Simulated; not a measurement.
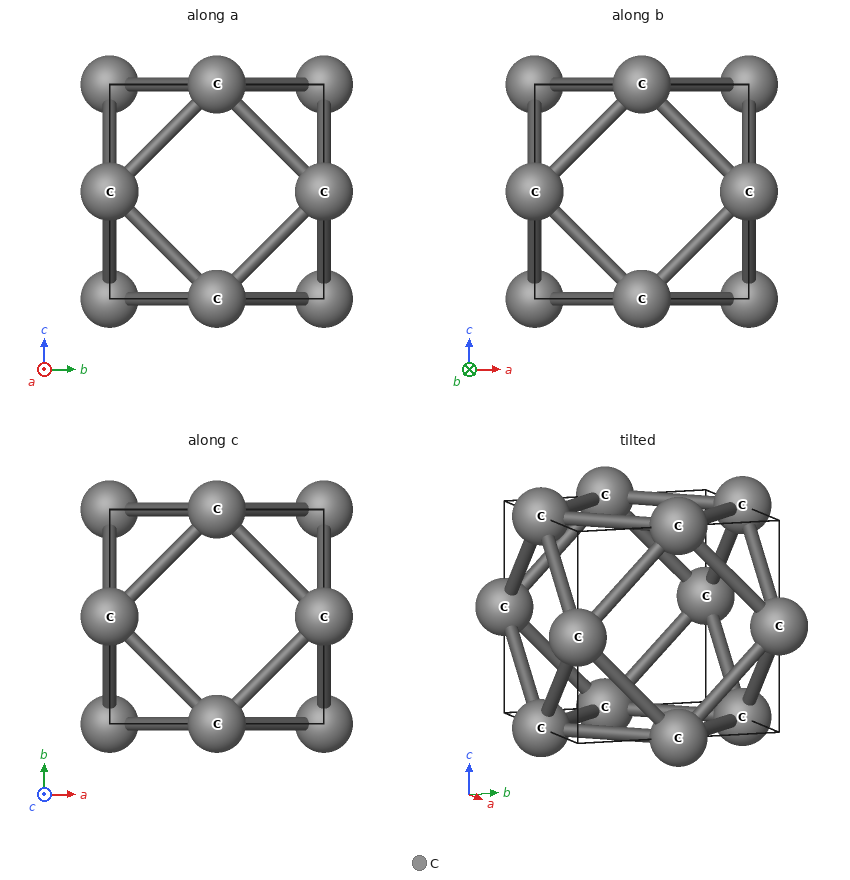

Figure: ball-and-stick view along the a axis, along the b axis, along the c axis and slightly off an axis. Thin lines show the conventional unit cell, with boundary atoms drawn in all their periodic places.

Lattice parameters: a = 2.6198 Å, b = 2.6198 Å, c = 2.6198 Å, α = 90.000°, β = 90.000°, γ = 90.000°.

**Convert the drawing into a CIF with its space group and independent sites.**

```cif
data_structure
_symmetry_space_group_name_H-M 'P m -3 m'
_symmetry_Int_Tables_number 221
_cell_length_a 2.6198
_cell_length_b 2.6198
_cell_length_c 2.6198
_cell_angle_alpha 90.000
_cell_angle_beta 90.000
_cell_angle_gamma 90.000
_cell_volume 17.98
loop_
_atom_site_label
_atom_site_type_symbol
_atom_site_symmetry_multiplicity
_atom_site_Wyckoff_symbol
_atom_site_fract_x
_atom_site_fract_y
_atom_site_fract_z
_atom_site_occupancy
C1 C 3 d 0.5000 0.0000 0.0000 1
```

Its origin is a random cell made by a generator, so it need not be a real form of the element. What is shown is the relaxed result from DFT PBE, scalar-relativistic, plane waves, PAW.

Time and hardware: the PBE cell relaxation behind this (3 atoms in its input) took 30 s of wall time on one thread of Intel Xeon at 2.5 GHz (Skylake/Cascade Lake), with a peak memory of 0.36 GiB. The host was shared, and the program was a development build.
